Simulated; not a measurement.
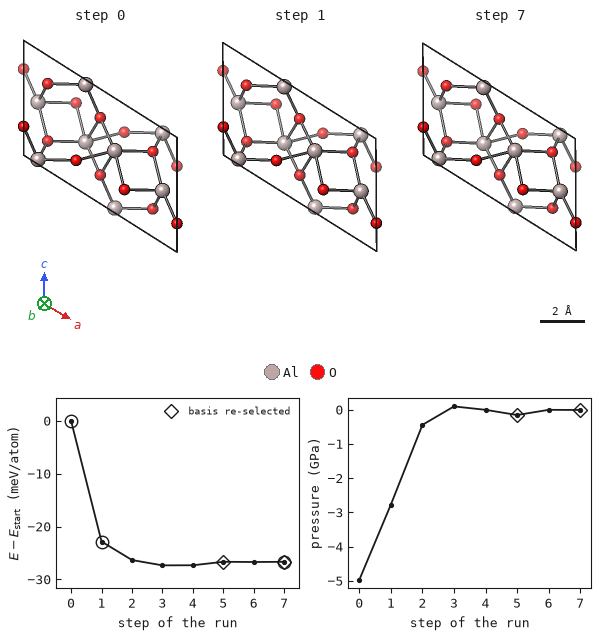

Frames of a relaxation of a crystal of Al2O3 (built on the V2O3-15 type type), marked on the history of the run. Style: ball-and-stick. Shown: the conventional cell (2 times the calculation's cell), along the b axis. Lengths and directions refer to the drawn axes.

Computed with an electronic-structure code, DFT, PBEsol, plane waves, PAW.

The input:
```yaml
crystal:
  lattice:
    - [4.1708054, -2.35249344, 0.0]
    - [4.1708054, 2.35249344, 0.0]
    - [-2.81941661, 0.0, 4.45484431]
  atoms:
    - { symbol: Al, position: [0.15651766, 0.65432127, 0.95777391] }
    - { symbol: Al, position: [0.34567873, 0.84348234, 0.54222609] }
    - { symbol: Al, position: [0.84348234, 0.34567873, 0.04222609] }
    - { symbol: Al, position: [0.65432127, 0.15651766, 0.45777391] }
    - { symbol: O, position: [0.93797964, 0.06202036, 0.25] }
    - { symbol: O, position: [0.06202036, 0.93797964, 0.75] }
    - { symbol: O, position: [0.43471805, 0.2501386, 0.74375906] }
    - { symbol: O, position: [0.56528195, 0.7498614, 0.25624094] }
    - { symbol: O, position: [0.2501386, 0.43471805, 0.24375906] }
    - { symbol: O, position: [0.7498614, 0.56528195, 0.75624094] }
kpoints:
  mp_grid: { grid: [6, 6, 6] }
hamiltonian:
  xc: pbesol
scf:
  occupations: { method: fermi_dirac, width: 0.03 }
relax:
  f_tol: 0.01
  cell: {}
  max_steps: 120
output:
  write_density: true
  write_potential: true
  elf: true
  volumetric_format: npy
```

Command:
```bash
dft run input.yaml --threads 4 --pin off --max-ram 4608MiB --backend cpu --events-out ev --progress --plain --runs-dir out
```

Q: Describe the path.

A: The largest moves relative to the cell, 0.065 Å, are those of Al1, Al2, Al3 and Al4. Al1 goes roughly along [−1 0 −2]. Largest moves by element: Al 0.065 Å, O 0.041 Å. The volume changes by −2.1 %, with a 8.342 → 8.269 Å (−0.9 %), b 4.705 → 4.774 Å (+1.5 %), c 5.272 → 5.140 Å (−2.5 %). Some distances before and after: Al1–O10 1.901 → 1.861 Å, Al1–O6 1.881 → 1.861 Å, Al1–O5 1.966 → 1.974 Å, Al1–O7 1.869 → 1.861 Å. Bond angles that change, for instance: O5–Al3–O10 169.1° → 164.2°, O5–Al3–O8 97.2° → 101.2°, Al1–O7–Al3 90.2° → 93.7°. The space group (tolerance 0.01 Å) goes from C2/c (No. 15) to R-3c (No. 167). Over 5 accepted moves (7 points after the start) the energy falls by 26.7 meV per atom. Largest force component: 0.74 eV/Å at the start, 0.0008 eV/Å at the end. The pressure goes from −4.97 to −0.01 GPa. At 2 points the geometry stayed and the basis and grid were re-selected for the new cell (energy shift of 0.7 meV per atom at most each time). The run took 25 s on 4 threads of Arm Neoverse V1 (shared host), peak memory 0.41 GiB. Energy changes below include the shifts from bases selected anew. From step 0 to 1: Al atoms move most (0.04 Å), volume −0.9 %, energy −22.8 meV per atom. From step 1 to 7: Al atoms move most (0.03 Å), volume −1.2 %, energy −3.8 meV per atom.

```tsv
step	E − E(0), meV/atom	largest force component, eV/Å	pressure, GPa	volume, Å³/atom	note
0	0.00	0.7417	-4.97	8.742	
1	-22.83	0.4224	-2.77	8.665	
2	-26.32	0.1971	-0.44	8.587	
3	-27.33	0.0105	0.10	8.564	
4	-27.31	0.0047	0.00	8.568	
5	-26.66	0.0048	-0.15	8.568	same geometry, new basis
6	-26.70	0.0008	0.00	8.562	
7	-26.66	0.0008	-0.01	8.562	same geometry, new basis
```
